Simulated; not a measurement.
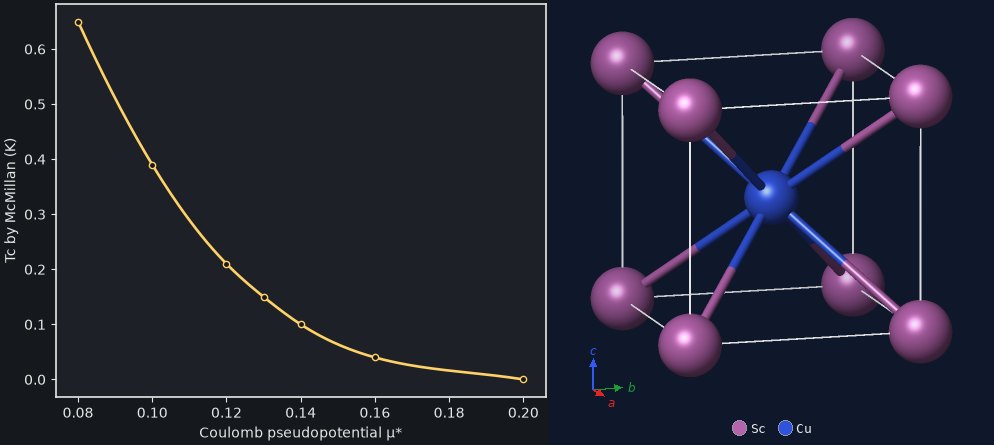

The picture above shows the Tc by McMillan against Coulomb pseudopotential μ* for ScCu, space group Pm-3m (No. 221) (cell built by us, not taken from a database). The cell is drawn beside the plot.

The given structure:
```yaml
crystal:
  lattice:
    - [3.25983, 0.00000, 0.00000]
    - [0.00000, 3.25983, 0.00000]
    - [0.00000, 0.00000, 3.25983]
  atoms:
    - { symbol: Sc, position: [0.00000, 0.00000, 0.00000] }
    - { symbol: Cu, position: [0.50000, 0.50000, 0.50000] }
```

Method: plane-wave density functional theory, PAW datasets, Methfessel-Paxton smearing 0.2 eV: electron-phonon coupling from a displaced supercell and closed forms of the transition temperature against the Coulomb pseudopotential; spin fluctuations left out. Level: PBE, no spin polarisation.

- PAW set: soft_2
- wave cutoff: 420 eV
- k mesh: 10×10×10
- supercell: (2, 2, 2)
- fine mesh: 20×20×20

From this curve and the settings, what does the calculation give for the Tc by Allen–Dynes at the same points?

The Tc by Allen–Dynes falls from 0.67 K at Coulomb pseudopotential μ* 0.08 to 0.00 K at 0.20.

```json
{"Coulomb pseudopotential μ*": "0.08", "Tc by Allen–Dynes (K)": "0.67"}
{"Coulomb pseudopotential μ*": "0.10", "Tc by Allen–Dynes (K)": "0.40"}
{"Coulomb pseudopotential μ*": "0.12", "Tc by Allen–Dynes (K)": "0.21"}
{"Coulomb pseudopotential μ*": "0.13", "Tc by Allen–Dynes (K)": "0.15"}
{"Coulomb pseudopotential μ*": "0.14", "Tc by Allen–Dynes (K)": "0.10"}
{"Coulomb pseudopotential μ*": "0.16", "Tc by Allen–Dynes (K)": "0.04"}
{"Coulomb pseudopotential μ*": "0.20", "Tc by Allen–Dynes (K)": "0.00"}
```

Limits of the calculation: not converged in the fine mesh; small supercell, couplings not converged in it.

Cost: a run of the PBE phonon calculation behind this took 44 s of wall time on 8 threads of Arm Neoverse V2, with a peak memory of 2.4 GiB. The command was `dft run input.yaml --threads 8 --pin off --max-ram 15360MiB --backend cpu --events-out ev --progress --plain --runs-dir out`. The host was shared, and the program was a development build.
